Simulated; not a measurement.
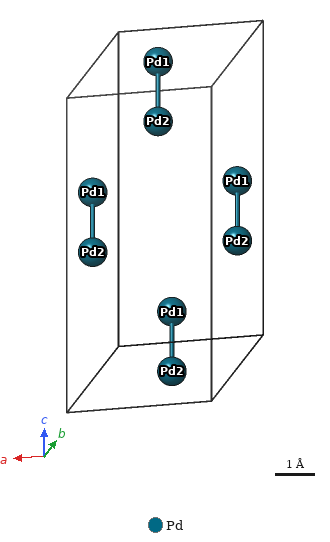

**Figure 1.** The input geometry (ball-and-stick view of the cell 3 times as large as that of the calculation, set on its symmetry axes, seen at an oblique angle; atoms are numbered from 1 in the order of the input). Near neighbours in the crystal (not all of them lie inside the picture): Pd has 1 Pd at 1.76 Å.

## Field-gradient calculation, with input and output: Pd

The run: field-gradient calculation of Pd (R-3m, 2 atoms in the cell). Method and program: DFT, r2SCAN, PAW with the program's default frozen-core files, scalar-relativistic, no spin polarisation.

The structure was built on a prototype by a generator; it need not be a known phase. It belongs to a series of runs on one base structure; here: shortest bond scaled by 0.76, PAW files. Figures and captions count atoms from 1; the log counts them from 0 in places.

**Log**
```
Pd: output.efg is read without spin–orbit coupling, which moves field gradients at and beside such atoms by some per cent and up to a factor of two; PAW files take it under magnetization.noncollinear and magnetization.spin_orbit
Engine: dft, aarch64-unknown-linux-gnu
Pseudopotentials: kind: paw
Pseudopotential: Pd, paw, valence charge 18, recommended cutoff 500 eV (meta_gga), Pd.paw
Functional definition: r2SCAN
  parameter k0 = 0.174
  parameter k1 = 0.065
  parameter a1 = 4.9479
  exchange = r2scan_x(k0 = k0, k1 = k1, a1 = a1)
  correlation = r2scan_c
Crystal: 2 atoms, lattice volume = 38.430 Å³
Basis set: ecut = 500 eV, 941 PW (Γ), exchange–correlation on 120×120×120 points (64 copies of the dense FFT grid, shifted against one another)
Bands: 22, of which v1, the nominal top of the filled ones, is band 18 counted from 1 (17 counted from 0)
Symmetry: 12 space group operations
Space group: R-3m (ITA 166), of the structure as read, at distance tolerance 3.4e-5 Å
k-points: 116 of 1000
Non-local potential: Pd, projectors of the file, l = 0: 2, l = 1: 2, l = 2: 2, l = 3: 1
PAW form: soft (Blöchl's): semilocal exchange-correlation on the pseudo side does not see the compensation charge
PAW frozen core: Pd, regenerated for the run's functional (the file was generated under x = pbe(κ = 0.804, μ = 0.2195149727645171), c = pbe(β = 0.06672455060314922))
PAW one-centre angular grid: Pd, 590 points (default); XC on 160 Gauss nodes
Initial density: superposition of atomic densities (neutral atoms: chi_scale 0, normalization atom), corrected by the library's trained network
Initial wavefunctions: pseudopotential atomic-orbital guess
Functional: x = r2scan, c = r2scan; τ floored in thin density (d = 2e-4 eV/Å³)
SCF iter   1: F=—  HF=-13962.284159 eV  |F-HF|=—  |Δ(HF+E_count)|=         —  Δρ=2.36e-2  dr2=1.39e-1  dr2_τ=1.74e-1  ethr=1.77e-3  ⟨swp⟩=5.9  Hψ=11908  notcnv=0
preconditioner: auto → LDOS  [metal: Δε(μ)=0.020 eV  Ē_g=9.204 eV  σ=0.050 eV  W_gap=0.10  n_scr=14 (ndim 8)  ℏωp=26.8 eV  f_vac=0.021  D(μ)=2.70/eV (n_scr^D=26)  β→1.0]
SCF iter   2: F=—  HF=-13962.340735 eV  |F-HF|=—  |Δ(HF+E_count)|=   5.66e-2  Δρ=1.47e-2  dr2=5.67e-2  dr2_τ=7.15e-3  ethr=3.86e-4  ⟨swp⟩=2.0  Hψ=5107  notcnv=0
SCF iter   3: F=—  HF=-13962.332497 eV  |F-HF|=—  |Δ(HF+E_count)|=   8.24e-3  Δρ=2.40e-3  dr2=2.59e-3  dr2_τ=1.94e-4  ethr=1.58e-4  ⟨swp⟩=2.2  Hψ=4209  notcnv=0
SCF iter   4: F=—  HF=-13962.332681 eV  |F-HF|=—  |Δ(HF+E_count)|=   1.84e-4  Δρ=6.44e-4  dr2=2.19e-4  dr2_τ=7.05e-6  ethr=7.21e-6  ⟨swp⟩=2.1  Hψ=3714  notcnv=0
SCF iter   5: F=—  HF=-13962.332744 eV  |F-HF|=—  |Δ(HF+E_count)|=   6.37e-5  Δρ=3.15e-4  dr2=4.20e-5  dr2_τ=6.64e-6  ethr=6.07e-7  ⟨swp⟩=2.0  Hψ=3723  notcnv=0
SCF iter   6: F=—  HF=-13962.332732 eV  |F-HF|=—  |Δ(HF+E_count)|=   1.22e-5  Δρ=6.01e-5  dr2=1.73e-6  dr2_τ=1.49e-7  ethr=1.17e-7  ⟨swp⟩=2.1  Hψ=3786  notcnv=0
SCF iter   7: F=-13962.332732 eV  HF=-13962.332732 eV  |F-HF|=2.93e-8  |Δ(HF+E_count)|=   1.12e-7  Δρ=8.44e-6  dr2=1.73e-8  dr2_τ=2.08e-9  ethr=2.78e-10  ⟨swp⟩=3.2  Hψ=11047  notcnv=0
SCF 1 converged in 7 iterations: F = -13962.332732 eV  dr2 = 1.73e-8
  greatest PAW one-centre occupation: 1.006 electrons in one spin orbital (limit 2), on the Pd atom at site 1 (counted from 0), in its partial waves of l = 1
```

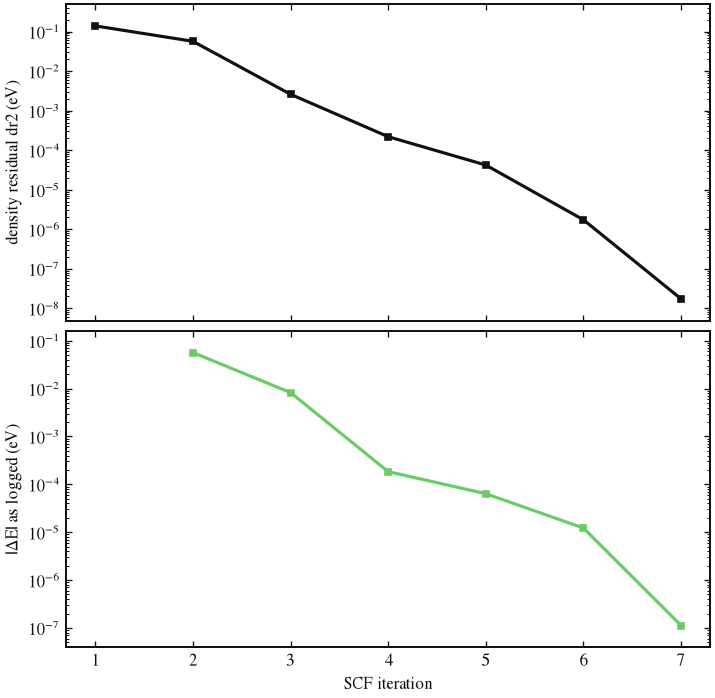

**Figure 2.** Convergence of the self-consistent field: density residual dr2 and size of the energy change against the SCF iteration. The residual falls at every step.

```
SCF converged after 7 iterations
Free energy (F): -13962.332732 eV
Harris-Foulkes:  -13962.332732 eV  (|F-HF|=2.93e-8)
Internal energy: -13962.311164 eV  (E = F + TS)
E sigma→0 (E₀):  -13962.321948 eV
Entropy (-TS):   -0.021568 eV (-10.784 meV/atom)
Fermi energy:    14.873789 eV
--- Per-component energies (eV) ---
  E_band       = -546.199464
  E_kinetic    = 1046.849603
  E_local      = -5163.729852  (includes V_loc(G=0)·N_el)
  E_nonlocal   = 441.872658
  E_hartree    = 2132.818754
  E_xc         = -321.759819
  E_vxc        = -467.359848  (∫ρ·V_xc dr)
  E_paw        = -7549.992304  (= ΣΔE_a)
  E_vpaw       = -704.114678  (= ΣTr[D̂ρ^β])
  E_aug_tail   = 0.000217  (compensation charges beyond the density's cutoff)
  E_vtau       = 34.648259  (kinetic-family band-sum trace: ∫τ·v_τ [+ j·A + Jᵃ·Aᵃ] dr)
  E_ewald      = -4547.466248
  E_core_change = -0.904173  (= ΣΔE_core)
  E_smearing   = -0.021568  (= −TS)
  E_closure    = 0.000000  (closes the sum)
  Σ components = -13962.332732   (vs F -13962.332732, Δ=0.00e0)
--- Forces (eV/Å), atoms counted from 1 ---
  atom   1  Pd   -19.30327469    19.30327469    19.30327469
  atom   2  Pd    19.30327469   -19.30327469   -19.30327469
  max |Σ_I F_I| component: 7.11e-15 eV/Å
--- Stress (GPa, compression-positive) ---
       82.555430     -85.657022     -85.657022
      -85.657022      82.555430      85.657022
      -85.657022      85.657022      82.555430
  P = ⅓ Tr σ = 82.5554 GPa (825.554 kbar)
--- PAW observables at the nuclei: V_zz in 10²¹ V/m², potentials from the cell's mean, atoms counted from 1 ---
  atom   1  Pd V_zz =   +32.337271   η = 0.0000   by run symmetry: allowed
            electrostatic potential = -7249.169666 V   contact ρ = 865099.130762 e/Å³
  atom   2  Pd V_zz =   +32.337271   η = 0.0000   by run symmetry: allowed
            electrostatic potential = -7249.169666 V   contact ρ = 865099.130762 e/Å³
--- Band table (eV; the first three rows and the last of 116) ---
  k-point 0: bands = ["-74.2862", "-72.8024", "-42.0105", "-38.3249", "-38.3249", "-37.7238", "-37.7238", "-36.6946", "7.5040", "7.5040", "7.5985", "8.5746", "9.7463", "9.7463", "12.1163", "12.1163", "13.0676", "13.7932", "13.7932", "24.9739", "27.2511", "27.4249"]
  k-point 1: bands = ["-74.2842", "-72.8048", "-42.0063", "-38.3440", "-38.3231", "-37.7261", "-37.7057", "-36.6979", "7.3668", "7.5084", "7.6365", "8.7391", "9.7805", "9.8290", "12.0110", "12.1484", "13.0912", "13.7632", "13.9089", "24.8114", "25.4483", "26.9480"]
  k-point 2: bands = ["-74.2788", "-72.8110", "-41.9953", "-38.3902", "-38.3181", "-37.7321", "-37.6614", "-36.7072", "7.1645", "7.5252", "7.5728", "9.1594", "9.8585", "10.1269", "11.7688", "12.2494", "13.2430", "13.6724", "14.1062", "22.2634", "25.1831", "26.2933"]
  k-point 115: bands = ["-74.2211", "-72.8781", "-41.8708", "-38.5272", "-38.5272", "-37.5066", "-37.5066", "-36.8409", "6.0155", "6.7675", "6.7675", "9.7288", "9.7288", "11.7544", "12.3660", "12.3660", "14.3769", "15.2815", "15.2815", "17.3224", "24.1551", "24.1551"]
--- Löwdin populations: 2 sites ---
  site symbol       q [e]
     0     Pd     17.1537
     1     Pd     17.1537
  spilling = 0.047014 (of n_electrons = 36.000000)
```

**File populations.tsv**
```
# site	symbol	l	j	q
# orbitals = lowdin
# n_electrons = 36.000000
# spilling = 0.047014
0	Pd	0_4S	-	1.995427
0	Pd	1_4P	-	5.994086
0	Pd	2_4D	-	9.164230
1	Pd	0_4S	-	1.995427
1	Pd	1_4P	-	5.994086
1	Pd	2_4D	-	9.164230
```

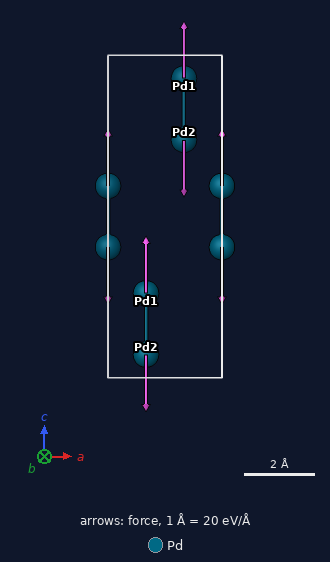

**Figure 3.** Forces on the atoms as pink arrows (ball-and-stick view of the cell 3 times as large as that of the calculation, set on its symmetry axes, along the b axis; atoms are numbered from 1 in the order of the input). The largest act on Pd1, Pd2 (33.43 eV/Å). The geometry is not a stationary point of this energy.

This output came from the following input.

**The input**
```yaml
crystal:
  lattice:
    - [0.0, 2.6784289448, 2.6784289448]
    - [2.6784289448, 0.0, 2.6784289448]
    - [2.6784289448, 2.6784289448, 0.0]
  atoms:
    - { symbol: Pd, position: [-0.215, -0.095, -0.095] }
    - { symbol: Pd, position: [0.215, 0.095, 0.095] }
kpoints:
  mp_grid: { grid: [10, 10, 10] }
scf:
  occupations: { method: fermi_dirac, width: 0.05 }
hamiltonian:
  xc: r2scan
  pseudopotentials: { kind: paw }
output:
  forces: true
  stress: true
  eigenvalues: true
  efg: { contact_densities: true }
  populations: true
```

Launched with:
```bash
dft run input.yaml --threads 1 --pin off --max-ram 2048MiB --backend cpu --events-out ev --progress --plain --runs-dir out
```

**Key numbers**

- outcome: converged
- space group (tolerance 0.01 Å): R-3m (166)
- electrons treated: 36
- free energy: −13962.3327 eV
- Fermi energy: 14.874 eV
- pressure: 82.56 GPa
- field gradient V_zz (10²¹ V/m²): Pd 32.34, Pd 32.34
- largest force (length of the vector): 33.434 eV/Å
- hardware: 1 thread of Arm Neoverse V2, 24 GiB of memory available, shared host
- wall time: 12 s
- peak memory: 0.49 GiB

**Remarks**

Warnings of the run: the field gradients leave out spin–orbit coupling. The cell is under a pressure of 83 GPa at this level, so it is not at its volume of zero pressure.
